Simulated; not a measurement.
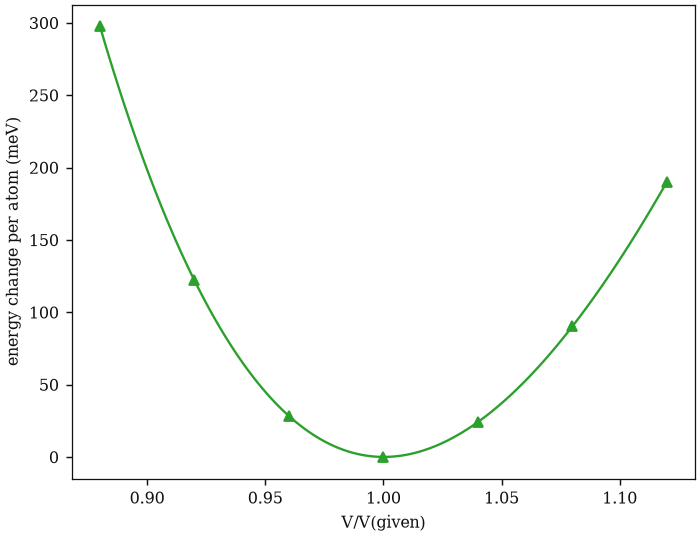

**Figure.** Energy change per atom against V/V(given) for Re, space group Im-3m (No. 229).

V(given) is 15.25 Å³/atom.

A third-order Birch–Murnaghan fit gives V0 = 15.26 Å³/atom, B0 = 342 GPa and B′ = 4.5. The energy change per atom is 298 meV at V/V(given) 0.88 and 190 meV at 1.12; the lowest computed point is at V/V(given) 1.00 (0 meV), and no other minimum shows.

Calculation: plane-wave DFT, scalar-relativistic PAW made under PBE with cores redone for the functional, no dispersion; the given relaxed cell is scaled uniformly, energy at zero smearing counts from the unscaled cell, pressure at the given Fermi-Dirac smearing is positive in compression. Level: RPBE, no spin polarisation.

wave cutoff 420 eV; smearing width 0.1 eV; k mesh 16×16×16.

Cell as given: a = 2.706 Å, b = 2.706 Å, c = 2.706 Å, α = 109.47°, β = 109.47°, γ = 109.47°; 1 atom.

Time and hardware: 7 timed runs behind this (RPBE equation of state) took 0.95 to 1.4 s of wall time each (median 1 s), on 2 threads (processor not recorded). The program was a development build.
